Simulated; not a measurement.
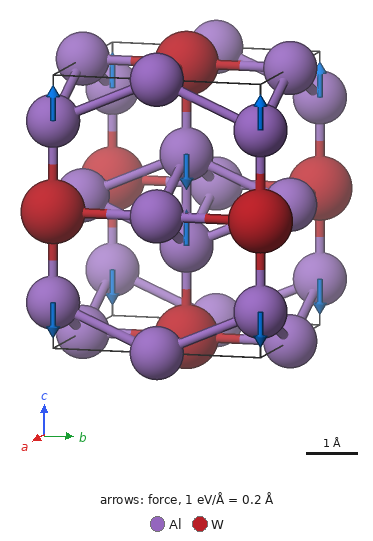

Starting geometry of solid Al4W (a generated structure, set up in I4/mmm) (coarse preliminary run) with the computed forces as blue arrows. A ball-and-stick model of the conventional cell (2 times the calculation's cell), seen slightly off an axis. Lengths and directions refer to the drawn axes.

The calculation used DFT PBE, scalar-relativistic, plane waves, PAW. Set-up: plane-wave cutoff 420 eV; k-point mesh 6 × 6 × 6; occupations gaussian; smearing width 0.1 eV; no spin polarisation; cell and atoms relaxed; force threshold 0.04 eV/Å; at most 70 steps.

Q: What follows when this structure is relaxed?

A: It isn't relaxed: the largest force vector, on Al atoms, is 3.63 eV/Å. Measured relative to the changing cell, the final displacements run against the starting forces (cosine between the two patterns −1.00). After 14 accepted moves (16 points after the start) the energy has fallen by 4509 meV per atom. Largest force component: 3.6 eV/Å at the start, 0.0026 eV/Å at the end. The pressure goes from 223.87 to −0.06 GPa. The SCF was repeated twice at an unchanged geometry on a basis and grid sized afresh for the cell, which shifted the energy by 130 meV per atom at most. The largest moves relative to the cell, 0.27 Å, are those of Al atoms. W stays in place. The volume changes by +106.8 %, with a = b 4.240 → 4.875 Å (+15.0 %), c 5.441 → 8.510 Å (+56.4 %). Near-neighbour distances that change, for instance: Al–Al 1.822 → 3.384 Å, Al–W 1.809 → 2.563 Å, Al–Al 2.308 → 2.967 Å, Al–W 2.120 → 2.438 Å. Bonds break: Al–Al (1.82 → 3.38 Å). Bond angles that change, for instance: Al–Al–Al 133.5° → 110.5°, Al–Al–W 113.3° → 124.8°, Al–Al–Al 81.0° → 71.0°. The space group stays I4/mmm (No. 139). Cost: 35 s on 1 thread of Arm Neoverse V2, with other jobs on the host, peak memory 0.39 GiB.
